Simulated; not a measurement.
**CuO2: one change and its effect**

System: CuO2 (Fm-3m, 3 atoms in the cell).
Method of run 1: DFT PBEsol+U, scalar-relativistic, plane waves, PAW, Ueff = 1 eV on Cu d, spin-polarised.

The structure was built on a prototype by a generator; it need not be a known phase. Text and figures count atoms from 1; the logs count them from 0 in places.

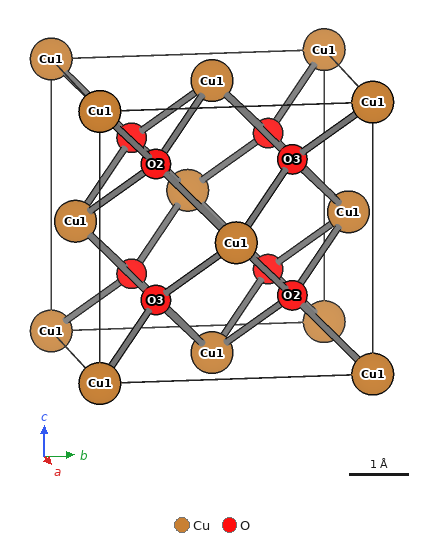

**Figure 1.** The input geometry (ball-and-stick view of the cell 4 times as large as that of the calculation, set on its symmetry axes, seen slightly off an axis; atoms are numbered from 1 in the order of the input). An atom can appear more than once, as a periodic image. Near neighbours in the periodic cell (some may lie outside the picture): Cu has 8 O at 2.07 Å; O has 4 Cu at 2.07 Å.

Input file, run 1:
```yaml
crystal:
  lattice:
    - [0.0, 2.3844798727, 2.3844798727]
    - [2.3844798727, 0.0, 2.3844798727]
    - [2.3844798727, 2.3844798727, 0.0]
  atoms:
    - { symbol: Cu, position: [0.0, 0.0, 0.0], spin: 1.0 }
    - { symbol: O, position: [0.25, 0.25, 0.25] }
    - { symbol: O, position: [0.75, 0.75, 0.75] }
basis:
  ecutwfc: 420
kpoints:
  mp_grid: { grid: [16, 16, 16] }
hamiltonian:
  xc: pbesol
  hubbard: { sites: [{ species: Cu, l: d, u_eff: 1.0 }] }
scf:
  occupations: { method: gaussian, width: 0.05 }
output:
  forces: true
  stress: true
  eigenvalues: true
  populations: true
magnetization:
  spin_polarized: true
```

Command:
```bash
dft run input.yaml --threads 1 --pin off --max-ram 2560MiB --backend cpu --events-out ev --progress --plain --runs-dir out
```

Hardware: 1 thread of Intel Xeon (Sapphire Rapids), 32 GiB of memory available, shared host.

Output, shortened to warnings, some set-up lines, iterations and results (run 1):
```
Basis set: ecut = 420 eV, 531 PW (Γ), exchange–correlation on 48×48×48 points (8 copies of the dense FFT grid, shifted against one another)
Symmetry: 48 space group operations
k-points: 145 of 4096
Initial density: superposition of atomic densities (chi_scale 0.1, normalization cell, long waves kept (reshape's long-wave potential 0.00 eV rms))
[...]
SCF iter   1: F=—  HF=-7704.380287 eV  |F-HF|=—  |Δ(HF+E_count)|=         —  Δρ=1.20e-1 (↑3.33e-2 ↓1.20e-1)  dr2=2.73e0  dr2_m=1.13e0  M=0.644 μB ∫|m|=0.650 μB  β_m=0.30  …
SCF iter   2: F=—  HF=-7704.377424 eV  |F-HF|=—  |Δ(HF+E_count)|=   2.86e-3  Δρ=6.71e-2 (↑6.71e-2 ↓5.40e-2)  dr2=1.82e0  dr2_m=1.54e-1  M=1.240 μB ∫|m|=1.243 μB  β_m=0.30  …
SCF iter   3: F=—  HF=-7704.358809 eV  |F-HF|=—  |Δ(HF+E_count)|=   1.86e-2  Δρ=3.57e-2 (↑3.46e-2 ↓3.57e-2)  dr2=7.41e-2  dr2_m=2.40e-1  M=1.391 μB ∫|m|=1.398 μB  β_m=0.30  …
SCF iter   4: F=—  HF=-7704.599137 eV  |F-HF|=—  |Δ(HF+E_count)|=   2.40e-1  Δρ=3.42e-2 (↑3.42e-2 ↓2.35e-2)  dr2=2.60e-1  dr2_m=1.35e-1  M=1.487 μB ∫|m|=1.500 μB  β_m=1.00  …
SCF iter   5: F=—  HF=-7704.634923 eV  |F-HF|=—  |Δ(HF+E_count)|=   3.58e-2  Δρ=1.36e-2 (↑1.36e-2 ↓1.21e-2)  dr2=1.74e-2  dr2_m=3.71e-2  M=1.674 μB ∫|m|=1.705 μB  β_m=0.30  …
[... 8 lines ...]
SCF iter  14: F=—  HF=-7704.709750 eV  |F-HF|=—  |Δ(HF+E_count)|=   4.67e-6  Δρ=5.96e-5 (↑5.82e-5 ↓5.96e-5)  dr2=3.91e-7  dr2_m=7.58e-7  M=1.982 μB ∫|m|=2.053 μB  β_m=0.95  …
SCF iter  15: F=—  HF=-7704.709750 eV  |F-HF|=—  |Δ(HF+E_count)|=   5.35e-7  Δρ=1.91e-5 (↑7.46e-6 ↓1.91e-5)  dr2=1.35e-7  dr2_m=1.66e-8  M=1.983 μB ∫|m|=2.054 μB  β_m=0.97  …
SCF iter  16: F=-7704.709750 eV  HF=-7704.709750 eV  |F-HF|=4.62e-9  |Δ(HF+E_count)|=   1.78e-8  Δρ=1.01e-5 (↑1.01e-5 ↓7.02e-6)  dr2=1.91e-8  dr2_m=1.40e-8  M=1.982 μB …
SCF iter  17: F=-7704.709750 eV  HF=-7704.709750 eV  |F-HF|=1.12e-10  |Δ(HF+E_count)|=   1.10e-8  Δρ=9.47e-7 (↑6.28e-7 ↓9.47e-7)  dr2=1.04e-10  dr2_m=1.31e-10  M=1.983 μB …
SCF 1 converged in 17 iterations: F = -7704.709750 eV  dr2 = 1.04e-10
SCF converged after 17 iterations
Magnetization: 1.9825 μB (16.4913 up, 14.5087 down)
Absolute magnetization: 2.0529 μB (∫|ρ↑−ρ↓|, with the PAW one-centre terms)
Spin contamination: 0.0053 ħ² per cell (⟨S²⟩ above its minimum at these occupations)
Per-site moments (μB) at R_I (Å): [(0.6397491568707563, 0.8518208096354898), (0.6556691142669413, 0.8518208096354898), (0.6556691142669411, 0.8518208096354898)]
Free energy (F): -7704.709750 eV
Harris-Foulkes:  -7704.709750 eV  (|F-HF|=1.12e-10)
Internal energy: -7704.707028 eV  (E = F + TS)
E sigma→0 (E₀):  -7704.708389 eV
Entropy (-TS):   -0.002722 eV (-0.907 meV/atom)
Fermi energy:    10.053270 eV
--- Per-component energies (eV) ---
  E_band       = -464.049843
  E_kinetic    = 638.531343
  E_local      = -5231.925742  (includes V_loc(G=0)·N_el)
  E_nonlocal   = 482.587129
  E_hartree    = 2226.254112
  E_xc         = -232.115974
  E_vxc        = -298.950318  (∫ρ·V_xc dr)
  E_hubbard    = 0.334479  (on-site DFT+U / exact-exchange correction)
  E_vhub       = -3.921192  (the Hubbard potential's part of the band-sum identity)
  E_paw        = -1920.942420  (= ΣΔE_a)
  E_vpaw       = -502.884587  (= ΣTr[D̂ρ^β])
  E_aug_tail   = 0.004886  (compensation charges beyond the density's cutoff)
  E_ewald      = -3667.711620
  E_core_change = 0.276778  (= ΣΔE_core)
  E_smearing   = -0.002722  (= −TS)
  E_closure    = 0.000000  (closes the sum)
  Σ components = -7704.709750   (vs F -7704.709750, Δ=0.00e0)
--- Forces (eV/Å), atoms counted from 1 ---
  atom   1  Cu    -0.00000000     0.00000000     0.00000000
  atom   2  O      0.00000000    -0.00000000     0.00000000
  atom   3  O      0.00000000    -0.00000000     0.00000000
  max |Σ_I F_I| component: 1.62e-17 eV/Å
--- Stress (GPa, compression-positive) ---
        0.824467       0.000000      -0.000000
       -0.000000       0.824467       0.000000
       -0.000000       0.000000       0.824467
  P = ⅓ Tr σ = 0.8245 GPa (8.245 kbar)
Occupation matrices written to [file]
--- Löwdin populations: 3 sites ---
  site symbol       q [e]    m [muB]
     0     Cu     17.6915     0.5180
     1      O      6.5830     0.7362
     2      O      6.5830     0.7362
  spilling = 0.004594 (of n_electrons = 31.000000)
```

Run 2 used a changed input.

The two runs side by side:

```csv
quantity,run 1,run 2
outcome,converged,converged
free energy per atom (eV),−2568.2366,−2567.6367
"energy per atom, smearing taken to zero (eV)",−2568.2361,−2567.6364
gap on the mesh (eV),0.00,0.00
net moment of the cell (μB),1.98,2.17
absolute moment of the cell (μB),2.05,2.24
pressure (GPa),0.82,6.38
largest force (eV/Å),0.000,0.000
SCF iterations,17,21
irreducible k-points,145,145
plane waves at Γ,531,531
wall time (shared host),13 s,15 s
```

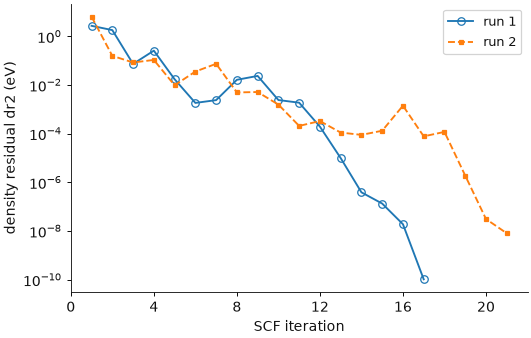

**Figure 2.** Convergence of the two runs: density residual dr2 against the SCF iteration. Run 1 takes 17 iterations in all, and run 2 takes 21.

Which change of the input explains these differences?

The change (lines with − go, lines with + come):
```diff
-  hubbard: { sites: [{ species: Cu, l: d, u_eff: 1.0 }] }
+  hubbard: { sites: [{ species: Cu, l: d, u_eff: 7.0 }] }
```

The total energies belong to different models, so their difference says nothing on which is more stable or more accurate. The net moment of the cell goes from 1.98 to 2.17 μB. The pressure goes from 0.82 to 6.38 GPa. The SCF takes 21 iterations against 17.

Output, shortened to warnings, some set-up lines, iterations and results (run 2):
```
Basis set: ecut = 420 eV, 531 PW (Γ), exchange–correlation on 48×48×48 points (8 copies of the dense FFT grid, shifted against one another)
Symmetry: 48 space group operations
k-points: 145 of 4096
Initial density: superposition of atomic densities (chi_scale 0.1, normalization cell, long waves kept (reshape's long-wave potential 0.00 eV rms))
[...]
SCF iter   1: F=—  HF=-7703.449243 eV  |F-HF|=—  |Δ(HF+E_count)|=         —  Δρ=1.65e-1 (↑4.31e-2 ↓1.65e-1)  dr2=6.51e0  dr2_m=1.79e0  M=0.280 μB ∫|m|=0.289 μB  β_m=0.30  …
SCF iter   2: F=—  HF=-7702.383664 eV  |F-HF|=—  |Δ(HF+E_count)|=    1.07e0  Δρ=4.97e-2 (↑4.97e-2 ↓4.62e-2)  dr2=1.59e-1  dr2_m=4.38e-1  M=1.188 μB ∫|m|=1.191 μB  β_m=0.30  …
SCF iter   3: F=—  HF=-7702.475863 eV  |F-HF|=—  |Δ(HF+E_count)|=   9.22e-2  Δρ=4.16e-2 (↑3.58e-2 ↓4.16e-2)  dr2=8.50e-2  dr2_m=3.32e-1  M=1.348 μB ∫|m|=1.355 μB  β_m=0.30  …
SCF iter   4: F=—  HF=-7702.666753 eV  |F-HF|=—  |Δ(HF+E_count)|=   1.91e-1  Δρ=3.77e-2 (↑3.77e-2 ↓2.69e-2)  dr2=1.08e-1  dr2_m=2.22e-1  M=1.526 μB ∫|m|=1.537 μB  β_m=1.00  …
SCF iter   5: F=—  HF=-7702.787548 eV  |F-HF|=—  |Δ(HF+E_count)|=   1.21e-1  Δρ=1.28e-2 (↑1.24e-2 ↓1.28e-2)  dr2=9.84e-3  dr2_m=3.63e-2  M=1.716 μB ∫|m|=1.747 μB  β_m=1.00  …
[... 12 lines ...]
SCF iter  18: F=—  HF=-7702.910173 eV  |F-HF|=—  |Δ(HF+E_count)|=   1.21e-5  Δρ=6.49e-4 (↑1.36e-4 ↓6.49e-4)  dr2=1.19e-4  dr2_m=1.65e-5  M=2.170 μB ∫|m|=2.240 μB  β_m=0.97  …
SCF iter  19: F=—  HF=-7702.910159 eV  |F-HF|=—  |Δ(HF+E_count)|=   1.43e-5  Δρ=6.48e-5 (↑6.12e-5 ↓6.48e-5)  dr2=1.90e-6  dr2_m=3.20e-7  M=2.172 μB ∫|m|=2.242 μB  β_m=0.82  …
SCF iter  20: F=-7702.910158 eV  HF=-7702.910158 eV  |F-HF|=2.30e-9  |Δ(HF+E_count)|=   6.11e-7  Δρ=1.01e-5 (↑1.01e-5 ↓9.39e-6)  dr2=3.13e-8  dr2_m=1.09e-8  M=2.172 μB …
SCF iter  21: F=-7702.910158 eV  HF=-7702.910158 eV  |F-HF|=2.68e-9  |Δ(HF+E_count)|=   1.01e-8  Δρ=5.40e-6 (↑1.03e-6 ↓5.40e-6)  dr2=8.12e-9  dr2_m=1.72e-9  M=2.173 μB …
SCF 1 converged in 21 iterations: F = -7702.910158 eV  dr2 = 8.12e-9
SCF converged after 21 iterations
Magnetization: 2.1726 μB (16.5863 up, 14.4137 down)
Absolute magnetization: 2.2419 μB (∫|ρ↑−ρ↓|, with the PAW one-centre terms)
Spin contamination: 0.0072 ħ² per cell (⟨S²⟩ above its minimum at these occupations)
Per-site moments (μB) at R_I (Å): [(0.5783178294777233, 0.8518208096354898), (0.7735887645407243, 0.8518208096354898), (0.7735887645407242, 0.8518208096354898)]
Free energy (F): -7702.910158 eV
Harris-Foulkes:  -7702.910158 eV  (|F-HF|=2.68e-9)
Internal energy: -7702.908156 eV  (E = F + TS)
E sigma→0 (E₀):  -7702.909157 eV
Entropy (-TS):   -0.002002 eV (-0.667 meV/atom)
Fermi energy:    9.503021 eV
--- Per-component energies (eV) ---
  E_band       = -473.844811
  E_kinetic    = 639.786956
  E_local      = -5256.740976  (includes V_loc(G=0)·N_el)
  E_nonlocal   = 491.948556
  E_hartree    = 2248.016295
  E_xc         = -231.480963
  E_vxc        = -298.118090  (∫ρ·V_xc dr)
  E_hubbard    = 1.862711  (on-site DFT+U / exact-exchange correction)
  E_vhub       = -29.052211  (the Hubbard potential's part of the band-sum identity)
  E_paw        = -1928.870760  (= ΣΔE_a)
  E_vpaw       = -517.699697  (= ΣTr[D̂ρ^β])
  E_aug_tail   = 0.004866  (compensation charges beyond the density's cutoff)
  E_ewald      = -3667.711620
  E_core_change = 0.276778  (= ΣΔE_core)
  E_smearing   = -0.002002  (= −TS)
  E_closure    = -0.000000  (closes the sum)
  Σ components = -7702.910158   (vs F -7702.910158, Δ=0.00e0)
--- Forces (eV/Å), atoms counted from 1 ---
  atom   1  Cu    -0.00000000     0.00000000    -0.00000000
  atom   2  O     -0.00000000     0.00000000    -0.00000000
  atom   3  O     -0.00000000     0.00000000    -0.00000000
  max |Σ_I F_I| component: 3.70e-17 eV/Å
--- Stress (GPa, compression-positive) ---
        6.378386       0.000000       0.000000
        0.000000       6.378386       0.000000
        0.000000      -0.000000       6.378386
  P = ⅓ Tr σ = 6.3784 GPa (63.784 kbar)
Occupation matrices written to [file]
--- Löwdin populations: 3 sites ---
  site symbol       q [e]    m [muB]
     0     Cu     17.8520     0.4601
     1      O      6.5160     0.8631
     2      O      6.5160     0.8631
  spilling = 0.003742 (of n_electrons = 31.000000)
```

For both runs: The electronic state found may not be the lowest one. For run 2: The cell is under a pressure of 6.4 GPa at this level, so it is not at its volume of zero pressure.
